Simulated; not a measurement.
System: B2Ru.

Input file:

```
crystal:
  lattice:
    - [3.4146239648, 0.0, 0.0]
    - [0.0, 3.4146239648, 0.0]
    - [0.0, 0.0, 2.6755115606]
  atoms:
    - { symbol: B, position: [0.5, 0.0, 0.0] }
    - { symbol: B, position: [0.0, 0.5, 0.0] }
    - { symbol: Ru, position: [0.0, 0.0, 0.5] }
basis:
  ecutwfc: 420
kpoints:
  mp_grid: { grid: [14, 14, 18] }
hamiltonian:
  xc: pbe
scf:
  occupations: { method: gaussian, width: 0.1 }
output:
  forces: true
  stress: true
  eigenvalues: true
  write_density: true
  write_potential: true
  elf: true
  volumetric_format: npy
relax:
  adjacent_minimum: "off"
  f_tol: 0.01
  max_steps: 80
  cell: { stress_tol: 0.05 }
```

Run with:

```sh
dft run input.yaml --threads 1 --pin off --max-ram 2560MiB --backend cpu --events-out ev --progress --plain --runs-dir out
```

Below, planes, directions and counts refer to the conventional cell (a = 3.40 Å, b = 3.40 Å, c = 2.68 Å, α = 90.00°, β = 90.00°, γ = 90.00°).

The fields are those of the run's last geometry, not of the input's.

Space group P4/mmm; a structure generated by program, which may or may not match a known phase; computed without spin polarisation.

Theory: DFT PBE, scalar-relativistic, plane waves, PAW.

### What will maps of the valence pseudo-density and electron localisation function show?

B–Ru (2.17 Å): the density is about 0.68 e/Å³ at the midpoint, with its minimum of 0.6 e/Å³ about 0.9 Å from B; the ELF peaks at about 0.70 in the valence shell of B, 0.7 Å from its nucleus, and is about 0.30 at the midpoint.

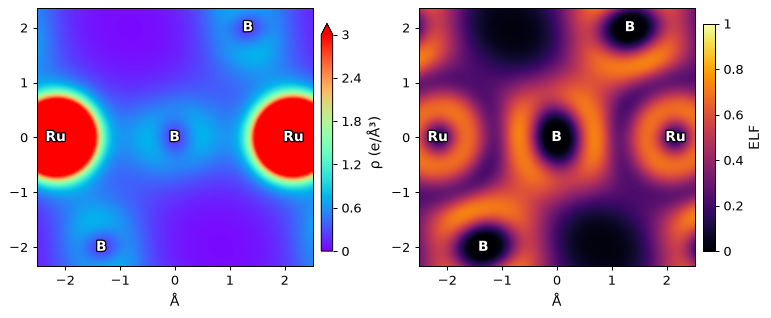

Computed valence pseudo-density and electron localisation function on the (111) plane of the conventional cell, in this order. 

The density is the valence pseudo-density of a PAW calculation; it isn't the true density close to the nuclei.

Timing: the PBE cell relaxation behind this (3 atoms in its input) took 2.2 min of wall time on one thread of Intel Xeon at 2.5 GHz (Skylake/Cascade Lake), with a peak memory of 0.48 GiB. The host was shared with other jobs. The program was a development build.
